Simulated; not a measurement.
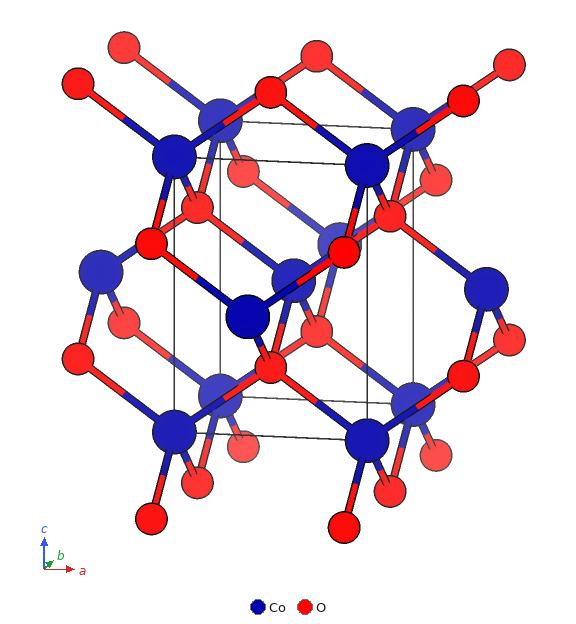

Crystal structure, ball-and-stick style, seen slightly off an axis. The wireframe shows the simulation cell. Neighbours across the faces are drawn wherever a bond reaches them.

```yaml
crystal:
  lattice:
    - [2.25940, 2.25940, 0.00000]
    - [-2.25940, 2.25940, 0.00000]
    - [0.00000, 0.00000, 4.51880]
  atoms:
    - { symbol: Co, position: [0.00000, 0.00000, 0.00000] }
    - { symbol: Co, position: [0.50000, 0.50000, 0.50000] }
    - { symbol: O, position: [0.50000, 0.00000, 0.25000] }
    - { symbol: O, position: [0.00000, 0.50000, 0.75000] }
```

Computational set-up: unnamed code, DFT, PAW plane waves, r2SCAN, a kinetic-energy cutoff of 500 eV, a 7×7×5 k-point grid, Fermi-Dirac smearing of 0.1 eV, collinear spins. The state is antiferromagnetic.

Question: List the Bader charges.

Answer: Co +1.25 e; O -1.25 e.

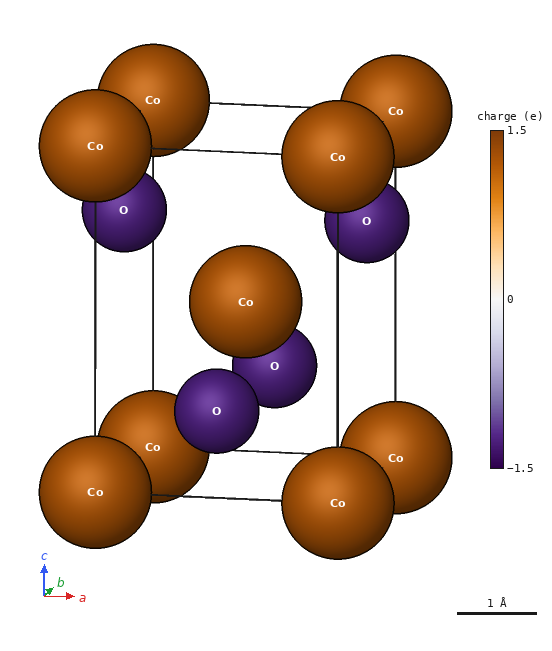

The atoms coloured by those charges.

About the cell: it is a generated cell, made by putting these elements into a known structure type (the compound may or may not exist in this form), and it is unrelaxed. The program was used for an electronic-structure calculation on it.

The run behind this (4 atoms in its input) took 3.8 min (wall time) on one thread (processor not recorded). The program was a development build.
